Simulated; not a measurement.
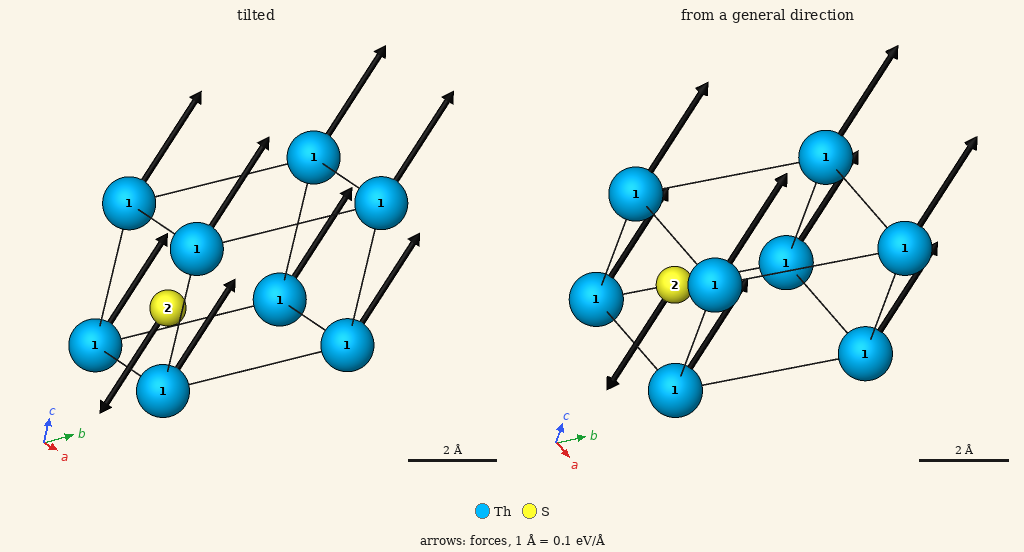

We look at a spheres-only model of the crystal slightly off an axis and from a general direction. The simulation cell is outlined; an atom on or near a face, edge or corner is repeated at each equivalent position. The arrows are the computed forces on the atoms.

System: ThS. The numbers come from DFT r2SCAN, scalar-relativistic, plane waves, PAW, using plane-wave cutoff 500 eV, a 10×10×10 grid in reciprocal space, Gaussian smearing of 0.05 eV, no spin polarisation.

### Is the structure at a minimum of the energy?

No. The atoms still feel forces of up to about 0.25 eV/Å, far above a usual threshold of 0.01 to 0.03 eV/Å.

### Which atom is furthest from force balance?

Th1 and S2, about 0.25 eV/Å.

The starting point was a structure type filled with these elements by a generator (whether the compound takes this form wasn't checked). The cell was then strained or its atoms displaced on purpose. A calculation with the program used it as input.

Time and hardware: the r2SCAN single point behind this (2 atoms in its input) took 19 s on 2 threads (processor not recorded). The program was a development build.
